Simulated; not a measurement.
## Molecular dynamics, with input and output: B₉SeN₉ (part 3 of 3)

B₉SeN₉ (slab, 19 atoms in the cell); DFT PBE, scalar-relativistic, plane waves, PAW, no spin polarisation; cutoff 420 eV, 2×2×1 k-mesh, Fermi–Dirac smearing of 0.02 eV. It belongs to a series of runs on one base structure; here: dynamics from the last frame of the run before.

Geometry of the input (Å; fractional positions):
```
7.5300  0.0000  0.0000
-3.7650  6.5212  0.0000
0.0000  0.0000  11.0000
B  0.0413  0.0206  0.0934
N  0.2652  0.1287  0.0563
B  0.0509  0.3715  0.1079
N  0.2622  0.4629  0.0821
B  0.0505  0.6942  0.0832
N  0.2820  0.8077  0.0679
B  0.3799  0.0268  0.0694
N  0.6086  0.1326  0.0795
B  0.3570  0.3442  0.0757
N  0.5821  0.4407  0.0839
B  0.3904  0.6839  0.0791
N  0.6125  0.8124  0.0731
B  0.7275  0.0364  0.0967
N  0.9560  0.1484  0.1167
B  0.7057  0.3487  0.0846
N  0.9299  0.4631  0.0948
B  0.6987  0.6724  0.0791
N  0.9221  0.7858  0.0767
Se -0.0992  0.1062  0.3026
```

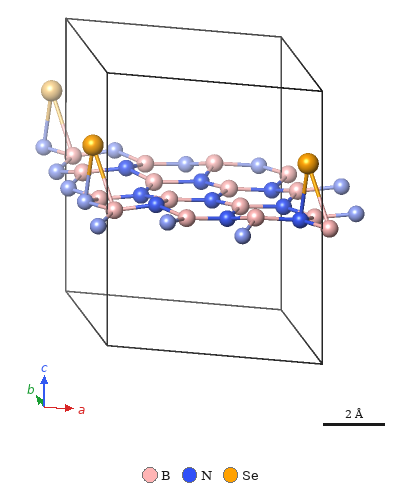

**Figure 1.** The geometry at step 89 of the log (ball-and-stick view of the cell of the calculation, with the vacuum cut short, seen slightly off an axis; neighbours outside the cell are drawn fainter).

Trajectory as extended XYZ, continued:
```
19
Lattice="7.5300 0.0000 0.0000 -3.7650 6.5212 0.0000 0.0000 0.0000 11.0000" Properties=species:S:1:pos:R:3:forces:R:3 step=57 time_fs=57.0 energy=-10345.57963 temperature=1013.1
B     0.1465    0.0577    1.2655    1.4476  -1.0405  -1.7039
N     1.3358    0.8175    0.9205    3.5184   1.5157   1.1531
B    -1.0446    2.3885    1.1945   -0.4430  -0.9315  -1.8472
N     0.1801    3.1466    1.0047    0.2655  -3.2882   1.1006
B    -2.3550    4.5114    0.7746    3.5133  -1.1561   0.6818
N    -1.0931    5.2277    0.8301   -0.0168   2.2201   1.1841
B     2.7447    0.1642    1.0311   -4.3628   0.0416  -1.7451
N     3.9397    0.9269    1.0018   -0.2057  -0.4571  -0.8514
B     1.4473    2.2906    1.0007   -2.4675   0.1908  -0.0950
N     2.6612    3.0293    1.0144    1.5424   1.1183  -1.2763
B     0.1124    4.5752    1.0924    2.4195  -2.2467  -1.0796
N     1.4364    5.2192    1.1497   -0.7490  -1.2847  -1.3575
B     5.0630    0.0522    0.9347    2.2002   2.2875   1.6919
N     6.3930    0.7251    1.1463   -0.4812   4.1930  -0.4606
B     3.9449    2.4014    0.8603    0.6311  -1.2685   1.6070
N     5.2376    3.1029    0.8997   -0.7637  -2.5257   0.0175
B     2.7556    4.5152    0.9235   -4.6001  -2.8830   1.3733
N     3.9674    5.0917    0.8436   -1.4124   5.4524   0.5981
Se   -0.8630    0.6766    3.1083   -0.0359   0.0626   1.0091
19
Lattice="7.5300 0.0000 0.0000 -3.7650 6.5212 0.0000 0.0000 0.0000 11.0000" Properties=species:S:1:pos:R:3:forces:R:3 step=63 time_fs=63.0 energy=-10346.07396 temperature=1224.7
B     0.1536    0.0235    1.2438   -0.4972  -0.6537  -1.1509
N     1.3024    0.8216    0.9833    4.9983  -0.0278   0.3159
B    -1.0747    2.4255    1.0832   -1.1250  -1.4276  -0.7138
N     0.1641    3.1246    0.9890    0.4911  -2.3316   0.5884
B    -2.3264    4.4947    0.8145   -0.6068   2.1574   0.7649
N    -1.0761    5.2666    0.9315   -0.1018  -0.3401   0.3484
B     2.7593    0.1743    1.0168   -5.2330  -0.0615  -0.7815
N     3.9163    0.9227    0.9701    2.1789  -0.8641  -0.2871
B     1.4445    2.2183    1.0411   -2.4848   2.5045  -0.3908
N     2.6404    3.0189    1.0286    0.3550  -0.4672  -1.3327
B     0.1330    4.5472    1.0614    2.6895  -0.5654  -0.4532
N     1.5242    5.2326    1.1240   -5.3532  -2.0043  -0.8569
B     5.1340    0.0593    1.0411    0.2196   3.6832   0.4114
N     6.4041    0.8006    1.1519    0.0506   3.0668  -0.6590
B     3.9085    2.3743    0.8663    0.2766  -0.3201   1.4746
N     5.1469    3.1292    0.9178    2.2604  -4.1848  -0.2664
B     2.6611    4.4688    0.8762    0.5480  -1.8946   1.4032
N     3.9032    5.0846    0.8503    1.4666   3.7388   0.0381
Se   -0.8365    0.6796    3.0887   -0.1329  -0.0079   1.5475
19
Lattice="7.5300 0.0000 0.0000 -3.7650 6.5212 0.0000 0.0000 0.0000 11.0000" Properties=species:S:1:pos:R:3:forces:R:3 step=68 time_fs=68.0 energy=-10347.11663 temperature=1668.4
B     0.1539   -0.0162    1.1977   -0.2628   3.0025  -0.2333
N     1.3622    0.8262    1.0428    0.9220  -1.2092  -0.0944
B    -1.1240    2.4240    0.9716   -0.2937  -0.7768   0.5456
N     0.1590    3.0623    0.9875   -0.0912  -0.2231  -0.0763
B    -2.3063    4.5207    0.8664   -2.0282   0.5627   0.7695
N    -1.0644    5.2955    1.0232    0.2087  -3.1380  -0.5082
B     2.6532    0.1827    0.9845    0.6405   0.5896   0.1370
N     3.9310    0.9033    0.9378    0.1412  -1.1213   0.3575
B     1.3828    2.2132    1.0656   -0.2793   2.6831  -0.5653
N     2.6314    3.0034    1.0159   -1.1668  -1.9417  -0.7017
B     0.2125    4.5073    1.0241   -0.6022   1.0688   0.2006
N     1.5068    5.2094    1.0859   -4.3666   0.7160  -0.4462
B     5.2003    0.1468    1.1414   -2.0293  -0.0644  -0.6342
N     6.4139    0.9206    1.1444    1.1110  -0.1575  -0.5666
B     3.8861    2.3406    0.9068    0.3222  -0.6016   0.6543
N     5.1087    3.0807    0.9278    2.9119   0.0245  -0.7005
B     2.5824    4.3858    0.8710    3.9266   1.8763   1.0455
N     3.8723    5.1487    0.8568    1.2436  -1.2621  -0.6155
Se   -0.8149    0.6820    3.0774   -0.3076  -0.0277   1.4322
19
Lattice="7.5300 0.0000 0.0000 -3.7650 6.5212 0.0000 0.0000 0.0000 11.0000" Properties=species:S:1:pos:R:3:forces:R:3 step=73 time_fs=73.0 energy=-10345.56386 temperature=1007.6
B     0.1491    0.0073    1.1463    0.4443   4.4110   0.6133
N     1.4320    0.8182    1.1012   -5.8500   1.9935  -0.2238
B    -1.1767    2.4088    0.8713    2.0154   1.5281   1.2946
N     0.1508    2.9979    0.9845   -1.6136   2.9500  -0.8809
B    -2.3262    4.5595    0.9345   -0.7250  -1.3060   0.3141
N    -1.0516    5.2761    1.1062   -1.0091  -2.3464  -1.3062
B     2.5656    0.1938    0.9543    7.6282  -2.9761   0.6398
N     3.9494    0.8671    0.9113   -1.2566   0.1279   0.8215
B     1.3162    2.2596    1.0778    2.4881  -1.0187  -0.5620
N     2.6054    2.9588    0.9911   -0.6041  -0.4547  -0.0889
B     0.2757    4.4853    0.9908   -5.0555  -0.1173   0.6757
N     1.4239    5.1957    1.0401    2.6237   1.8076  -0.0263
B     5.2249    0.2361    1.2280   -2.4354  -2.5320  -1.4720
N     6.4402    1.0347    1.1279    0.4884  -5.2451  -0.0101
B     3.8716    2.2942    0.9616    0.6592  -0.4740  -0.3584
N     5.1154    3.0303    0.9266    0.2116   3.0339  -0.6094
B     2.5812    4.3418    0.8895    2.0873   3.9844   0.7660
N     3.8621    5.1947    0.8536    0.5182  -3.4559  -0.5679
Se   -0.7942    0.6845    3.0704   -0.6152   0.0898   0.9812
19
Lattice="7.5300 0.0000 0.0000 -3.7650 6.5212 0.0000 0.0000 0.0000 11.0000" Properties=species:S:1:pos:R:3:forces:R:3 step=78 time_fs=78.0 energy=-10345.52573 temperature=987.4
B     0.1520    0.1174    1.1065    0.1130  -0.0027   0.3889
N     1.4209    0.8347    1.1538   -1.5689   0.3353  -1.3279
B    -1.1879    2.4221    0.7993    2.3958   1.0844   1.8029
N     0.1180    2.9811    0.9669   -0.8472   3.9297  -1.2673
B    -2.3635    4.5708    1.0090    0.1061  -2.1647  -0.4909
N    -1.0549    5.2177    1.1675   -1.5613  -0.3219  -1.6118
B     2.6212    0.1513    0.9401    2.7213  -1.5043   1.7785
N     3.9479    0.8319    0.8986   -1.2918   0.7524   1.0118
B     1.2996    2.2884    1.0776    2.2949  -2.3573  -0.4858
N     2.5717    2.9091    0.9645    1.7861   2.7424   0.3939
B     0.2375    4.4636    0.9723   -3.7094   0.0103   0.9521
N     1.3772    5.2106    0.9940    4.1098   1.0563   0.5604
B     5.2001    0.2710    1.2825   -0.3352  -3.6884  -1.9247
N     6.4734    1.0650    1.1107   -1.2735  -5.8861   0.1910
B     3.8698    2.2408    1.0086    0.0583   1.3980  -1.2574
N     5.1265    3.0275    0.9157   -2.0381   2.6842  -0.0368
B     2.6260    4.3779    0.9240   -0.4318   1.7063  -0.0243
N     3.8619    5.1902    0.8424    0.5507   0.0088   0.5201
Se   -0.7755    0.6872    3.0664   -1.0787   0.2174   0.8273
19
Lattice="7.5300 0.0000 0.0000 -3.7650 6.5212 0.0000 0.0000 0.0000 11.0000" Properties=species:S:1:pos:R:3:forces:R:3 step=83 time_fs=83.0 energy=-10345.48959 temperature=973.4
B     0.1577    0.2274    1.0753   -0.1154  -4.6086   0.1357
N     1.3818    0.8592    1.1849    3.4732  -1.0037  -1.8831
B    -1.1539    2.4553    0.7678   -1.1160  -1.5947   2.3505
N     0.0752    3.0265    0.9287    2.7233   1.1625  -0.8600
B    -2.4006    4.5369    1.0727   -0.1572  -1.3458  -1.2142
N    -1.0843    5.1538    1.2019   -1.4912   1.7114  -1.1942
B     2.7379    0.0736    0.9636   -3.5344   0.2206   2.1108
N     3.9271    0.8093    0.9032    0.5568   1.0623   1.1373
B     1.3294    2.2713    1.0662   -0.1470  -0.0949  -0.6110
N     2.5669    2.9029    0.9447    2.8140   3.5978   0.8081
B     0.1248    4.4452    0.9740    2.0314   1.7912   0.6875
N     1.3941    5.2421    0.9577    0.4379  -0.9057   1.1186
B     5.1670    0.2261    1.2943    1.4153  -3.3205  -2.1888
N     6.4844    1.0025    1.0956   -3.1441  -0.9468  -0.3229
B     3.8695    2.2175    1.0284   -0.5242   2.7221  -1.6709
N     5.1079    3.0669    0.9036   -0.7734  -0.4317   0.2846
B     2.6622    4.4524    0.9580   -2.1029  -0.6764  -0.8105
N     3.8722    5.1837    0.8391    1.1104   2.3843   1.0820
Se   -0.7600    0.6906    3.0651   -1.4567   0.2767   1.0403
19
Lattice="7.5300 0.0000 0.0000 -3.7650 6.5212 0.0000 0.0000 0.0000 11.0000" Properties=species:S:1:pos:R:3:forces:R:3 step=89 time_fs=89.0 energy=-10345.64863 temperature=1042.0
B     0.1647    0.2317    1.0437    0.5988  -4.2349   0.6067
N     1.4043    0.8665    1.1806    2.5665  -1.3049  -1.7053
B    -1.1434    2.4524    0.7972   -1.9781  -1.8076   2.0117
N     0.0797    3.1002    0.8635    2.2126  -2.9381  -0.4088
B    -2.4488    4.4664    1.1142    0.0608   1.8417  -1.3911
N    -1.1520    5.1143    1.2183   -0.4322   1.8539  -0.2255
B     2.7812   -0.0081    1.0499   -4.5622   2.9986   0.9930
N     3.9149    0.8045    0.9351    1.2650   0.2901   1.3256
B     1.3680    2.2528    1.0341    0.1534   2.2480  -0.7458
N     2.6159    2.9724    0.9390   -0.0306   2.1872   0.8722
B     0.0466    4.4716    0.9945    4.2010   1.3607   0.0287
N     1.4229    5.2577    0.9383   -2.3080  -3.1281   0.8676
B     5.1623    0.0902    1.2451    0.3520   2.0456  -1.8044
N     6.4323    0.9063    1.0713   -1.3287   1.9556  -0.2410
B     3.8566    2.2609    1.0051    0.0944   0.6519  -1.1679
N     5.0713    3.0993    0.8950    1.1722  -3.7592   0.2146
B     2.6537    4.5224    0.9750   -0.0985  -1.8690  -1.2194
N     3.9047    5.2245    0.8590   -0.5692   1.3106   1.0031
Se   -0.7472    0.6957    3.0676   -1.3688   0.2979   0.9861
19
Lattice="7.5300 0.0000 0.0000 -3.7650 6.5212 0.0000 0.0000 0.0000 11.0000" Properties=species:S:1:pos:R:3:forces:R:3 step=94 time_fs=94.0 energy=-10346.37611 temperature=1352.2
B     0.1830    0.1389    1.0318    0.5311   1.9433   1.2831
N     1.4712    0.8502    1.1448   -0.7473  -0.0339  -1.4023
B    -1.1786    2.4065    0.8702    0.7157  -0.7064   0.8275
N     0.1248    3.1150    0.8020   -0.4821  -3.0874   0.5066
B    -2.4865    4.4426    1.1148    1.2082   1.7734  -1.3096
N    -1.2155    5.1151    1.2259    2.1741   0.6152   0.1073
B     2.7105   -0.0090    1.1473   -1.7142   4.1801  -0.3362
N     3.9258    0.8073    0.9858   -0.4893  -0.4722   0.9702
B     1.4019    2.2844    0.9899    0.1785   1.2952  -0.4778
N     2.6607    3.0723    0.9501   -1.8773  -0.2174   0.3972
B     0.0755    4.5244    1.0134    1.3124  -1.2191  -0.3968
N     1.4086    5.2158    0.9389   -2.2401  -2.9974   0.4712
B     5.1680    0.0170    1.1602   -1.4722   5.4020  -0.8511
N     6.3634    0.8577    1.0465    2.4561   1.4868   0.1383
B     3.8470    2.3152    0.9571    0.6408  -2.1661  -0.1091
N     5.0596    3.0650    0.8923    1.6340  -1.7677   0.2910
B     2.6397    4.5385    0.9608    1.4534  -1.2603  -0.8707
N     3.9233    5.2805    0.8938   -2.1658  -3.1276   0.1688
Se   -0.7411    0.7010    3.0730   -1.1158   0.3595   0.5922
19
Lattice="7.5300 0.0000 0.0000 -3.7650 6.5212 0.0000 0.0000 0.0000 11.0000" Properties=species:S:1:pos:R:3:forces:R:3 step=99 time_fs=99.0 energy=-10345.82275 temperature=1117.2
B     0.2123    0.0861    1.0473   -0.0919   5.5317   1.2296
N     1.5229    0.8369    1.0849   -5.3665   3.4733  -1.1436
B    -1.1995    2.3443    0.9612    2.5753   0.1636  -0.5764
N     0.1637    3.0786    0.7493   -1.8512  -1.6619   1.4915
B    -2.4970    4.4544    1.0867    2.3313  -0.4318  -0.9446
N    -1.2441    5.1296    1.2351    3.2004   1.0527   0.2578
B     2.6074    0.0704    1.2382    3.9226  -0.8410  -1.1037
N     3.9285    0.8048    1.0526   -2.1443   0.6272   0.1670
B     1.4383    2.3447    0.9353   -0.5148  -0.0846  -0.0501
N     2.6776    3.1643    0.9677   -0.9565  -4.9665  -0.3034
B     0.1298    4.5497    1.0238   -3.4441  -3.8887  -0.5781
N     1.3619    5.1334    0.9481    1.7056   3.4946   0.3079
B     5.1430    0.0470    1.0559   -1.9572   0.7879   0.0191
N     6.3335    0.8348    1.0241    3.9570   0.8380   0.4851
B     3.8494    2.3262    0.9069    0.2017  -2.3824   1.0375
N     5.0745    3.0023    0.8944    1.0618   1.5729   0.3183
B     2.6522    4.5310    0.9279    0.0600   1.3357  -0.1254
N     3.9073    5.2850    0.9314   -1.8111  -5.0122  -0.6323
Se   -0.7385    0.7074    3.0802   -0.8780   0.3915   0.1439
19
Lattice="7.5300 0.0000 0.0000 -3.7650 6.5212 0.0000 0.0000 0.0000 11.0000" Properties=species:S:1:pos:R:3:forces:R:3 step=104 time_fs=104.0 energy=-10346.12530 temperature=1244.9
B     0.2375    0.1375    1.0884   -1.5370   0.3219   0.2937
N     1.4923    0.8769    1.0055   -3.2884   2.7897  -0.4535
B    -1.1673    2.2867    1.0402    2.1405   1.3842  -1.5246
N     0.1716    3.0144    0.7213   -2.4468   0.3968   1.8389
B    -2.4598    4.4596    1.0383    1.2468  -1.1662  -0.1858
N    -1.2206    5.1607    1.2485    2.0322   0.6597   0.1781
B     2.5799    0.1387    1.3052    3.4685  -2.4247  -1.7393
N     3.8966    0.8127    1.1226   -1.9628   1.4088  -0.5160
B     1.4639    2.4029    0.8794   -1.0191  -1.5436   0.2828
N     2.6780    3.1769    0.9802    0.1739  -5.5746  -0.9792
B     0.1174    4.4952    1.0216   -2.9513  -2.8310  -0.5901
N     1.3387    5.1036    0.9616    1.8411   5.4156  -0.4734
B     5.0805    0.0989    0.9529    0.4455  -2.3056   1.3172
N     6.3662    0.8252    1.0098    1.7454  -0.3277   0.7326
B     3.8575    2.2888    0.8792    0.1663  -0.0496   1.8452
N     5.1079    2.9620    0.9018    0.5734   1.9966   0.1336
B     2.6649    4.5455    0.8919   -2.0153   0.1836   0.5029
N     3.8656    5.2173    0.9597    2.0871   1.3020  -0.4524
Se   -0.7385    0.7149    3.0878   -0.7002   0.3642  -0.2109
19
Lattice="7.5300 0.0000 0.0000 -3.7650 6.5212 0.0000 0.0000 0.0000 11.0000" Properties=species:S:1:pos:R:3:forces:R:3 step=110 time_fs=110.0 energy=-10345.75351 temperature=1085.7
B     0.2268    0.2081    1.1450   -0.6981  -3.2163  -0.6598
N     1.3957    0.9766    0.9044    2.7209  -2.2522   1.3898
B    -1.0753    2.2556    1.0914   -1.3458   0.9586  -1.5773
N     0.1298    2.9499    0.7276   -0.5328   2.7448   1.1177
B    -2.3849    4.4371    0.9773   -1.0068   0.1320   1.0040
N    -1.1509    5.2078    1.2670   -0.4130  -1.5702  -0.4914
B     2.6267    0.1598    1.3307   -2.6753  -0.4936  -2.7923
N     3.8258    0.8493    1.1938    2.5034   0.0766  -1.2660
B     1.4635    2.4243    0.8206   -1.4646  -2.7844   0.4316
N     2.6814    3.0826    0.9726    0.1857   0.3544  -1.4054
B     0.0331    4.3632    1.0030    1.7029   2.6500  -0.0933
N     1.3403    5.1762    0.9662   -1.8221   0.6413  -1.2557
B     5.0186    0.1017    0.8706    1.7645  -1.1441   2.7279
N     6.4370    0.8081    1.0092   -2.6055  -0.1691   0.7978
B     3.8732    2.2470    0.8985    0.6076   2.4269   1.6857
N     5.1616    2.9547    0.9137    0.3905   0.5625   0.0489
B     2.6291    4.5595    0.8641   -0.1439  -2.2803   1.0334
N     3.8634    5.1602    0.9834    3.4066   2.9805  -0.4177
Se   -0.7414    0.7255    3.0962   -0.5740   0.3826  -0.2780
19
Lattice="7.5300 0.0000 0.0000 -3.7650 6.5212 0.0000 0.0000 0.0000 11.0000" Properties=species:S:1:pos:R:3:forces:R:3 step=115 time_fs=115.0 energy=-10344.63688 temperature=610.5
B     0.2008    0.1966    1.1777    1.2592  -3.0676  -1.1528
N     1.3547    1.0218    0.8436    2.4841  -6.2760   1.9415
B    -1.0271    2.2517    1.0966   -4.3789  -0.7944  -0.8245
N     0.0853    2.9434    0.7541    3.0324   2.7758  -0.0723
B    -2.3411    4.4192    0.9487   -1.1059   1.2404   1.6519
N    -1.0974    5.2215    1.2740   -2.2088  -2.2646  -1.0094
B     2.6177    0.1623    1.2863   -2.2817   0.3543  -2.4555
N     3.8043    0.8827    1.2308    3.4486  -1.2721  -1.3825
B     1.4304    2.3816    0.7820   -0.5727  -0.4082   0.4865
N     2.6859    3.0015    0.9406   -1.2010   3.7367  -1.1979
B    -0.0066    4.3077    0.9846    2.4934   5.6596   0.4668
N     1.3167    5.2520    0.9478   -0.4923  -5.1409  -1.3403
B     5.0067    0.0785    0.8651    1.1169   2.6020   2.8877
N     6.4544    0.7908    1.0237   -3.9145   0.5435   0.7833
B     3.9008    2.2640    0.9554    1.0019   1.7875   0.9028
N     5.2129    2.9618    0.9248   -0.5690  -0.0794   0.1380
B     2.5920    4.5234    0.8650    2.3790  -0.7369   1.0873
N     3.9207    5.1653    0.9950   -0.0973   0.9924  -0.6718
Se   -0.7457    0.7356    3.1022   -0.3934   0.3479  -0.2389
19
Lattice="7.5300 0.0000 0.0000 -3.7650 6.5212 0.0000 0.0000 0.0000 11.0000" Properties=species:S:1:pos:R:3:forces:R:3 step=120 time_fs=120.0 energy=-10346.13018 temperature=1246.6
B     0.1963    0.1212    1.1855    0.2052  -0.5073  -1.1870
N     1.3556    0.9659    0.8149    1.1575  -5.3738   1.5089
B    -1.0635    2.2367    1.0815   -1.2334   0.3604  -0.8398
N     0.0851    2.9810    0.7817    1.9146   0.5323   0.1257
B    -2.3202    4.4265    0.9557   -0.2049   1.0120   1.5554
N    -1.0815    5.2008    1.2644   -3.4190   0.0448  -1.0420
B     2.5631    0.1712    1.1888    1.1737   0.2834  -1.1750
N     3.8371    0.8966    1.2442    0.8496  -1.0362  -1.2235
B     1.3846    2.3284    0.7544    0.4615   1.2224   0.6723
N     2.6726    2.9793    0.8888   -0.8116   3.3333  -0.4781
B     0.0100    4.3686    0.9747    3.1602   3.4859   0.1333
N     1.2848    5.2488    0.9069    1.3948  -4.5662  -0.9059
B     5.0204    0.1030    0.9230    0.6325   1.2405   2.2640
N     6.4100    0.7804    1.0517   -1.4557  -0.0799   0.7836
B     3.9471    2.3182    1.0322   -0.4140  -0.2963  -0.0997
N     5.2531    2.9696    0.9383   -2.3348   0.6469   0.2778
B     2.6013    4.4706    0.8885    1.4719   0.8197   0.3357
N     3.9787    5.1873    0.9956   -2.2766  -1.3162  -0.5902
Se   -0.7512    0.7466    3.1076   -0.2715   0.1945  -0.1157
```

Summary:

```tsv
quantity	value
outcome	finished
mean temperature over the second half	1115 K
trajectory	120 steps, 120 fs
ensemble	nve
temperature in the input	1350.0 K
time step	1 fs
electrons treated	88
potential energy (free energy of the electrons) (last step)	−10346.1302 eV
Fermi energy (last step)	−0.647 eV
largest force (length of the vector) (last step)	5.700 eV/Å
hardware	1 thread of Arm Neoverse V1, 24 GiB of memory available, shared host
wall time	12 min
peak memory	0.73 GiB
```

Remarks:

So short a trajectory is not equilibrated.
